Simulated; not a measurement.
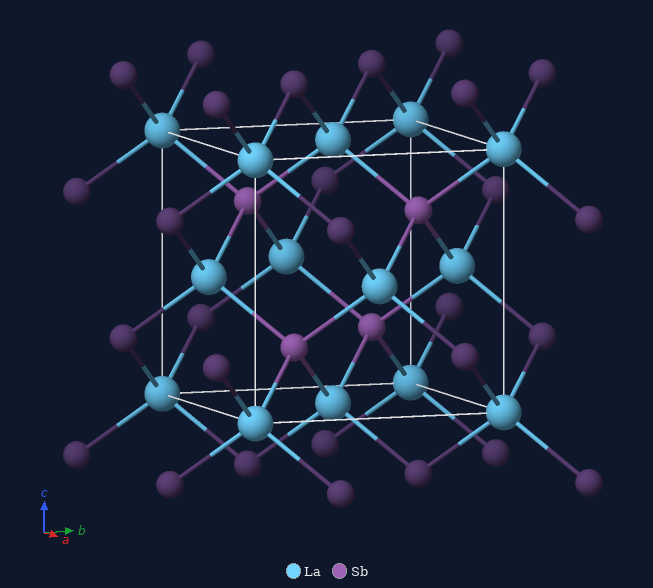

We look at a ball-and-stick model of the crystal slightly off an axis. Lines trace the edges of the conventional unit cell. Bonded neighbours in the next cells are drawn too, in fainter colours.

LaSb, zinc blende (sphalerite type), space group F-43m (No. 216), a = 7.274 Å, b = 7.274 Å, c = 7.274 Å, α = 90.00°, β = 90.00°, γ = 90.00°. The initial geometry was a structure type filled with these elements by a generator (whether the compound takes this form wasn't checked). Earlier steps of the study may have refined or changed the cell and positions. It was run through an electronic-structure code as a DFT input.

This one geometry was computed with an electronic-structure code (DFT, plane waves, PAW) at six levels of theory: PBE with spin-orbit coupling, r2SCAN0, dielectric-dependent PBE0 (fraction 1/eps_inf of PBE), Hartree-Fock, PBE0 and LDA. It was relaxed beforehand with r2SCAN.

Which level gives the highest pressure at this volume, and what does that say about its equilibrium volume?

Highest: Hartree-Fock (4.3 GPa), which points to the largest equilibrium volume. Lowest, with the smallest volume: LDA (-2.2 GPa). Levels within 0.5 GPa of each other can't be told apart.

How does the band gap change with the level of theory?

PBE with spin-orbit coupling: a gap of 1.22 eV, indirect, though the smallest direct gap is only 3 meV larger; LDA: a gap of 1.23 eV, direct; dielectric-dependent PBE0 (fraction 1/eps_inf of PBE): a gap of 1.85 eV, direct; PBE0: a gap of 2.48 eV, direct; r2SCAN0: a gap of 2.63 eV, direct; Hartree-Fock: a gap of 6.66 eV, indirect, though the smallest direct gap is only 7 meV larger.

Collect the results in a table.

| level | cutoff (eV) | k-mesh of the run's cell | gap (eV) | pressure (GPa) |
| --- | --- | --- | --- | --- |
| PBE with spin-orbit coupling | 420 | 6×6×6 | 1.22 | 0.1 |
| r2SCAN0 | 500 | 4×4×4 | 2.63 | -0.1 |
| dielectric-dependent PBE0 (fraction 1/eps_inf of PBE) | 420 | 4×4×4 | 1.85 | 0.0 |
| Hartree-Fock | 420 | 4×4×4 | 6.66 | 4.3 |
| PBE0 | 420 | 4×4×4 | 2.48 | -0.1 |
| LDA | 420 | 6×6×6 | 1.23 | -2.2 |

Gaps are taken on the k-mesh, the band path or extra points of each run.

Time and hardware: 6 timed runs behind this (inputs of 2 atoms) took 1.8 to 79 s of wall time each (median 53 s), on 2 threads (processor not recorded). Among them: LDA single point, 1.8 s; PBE0 single point, 47 s; r2SCAN0 single point, 79 s. The times give a sense of scale, and aren't a controlled comparison. The program was a development build.
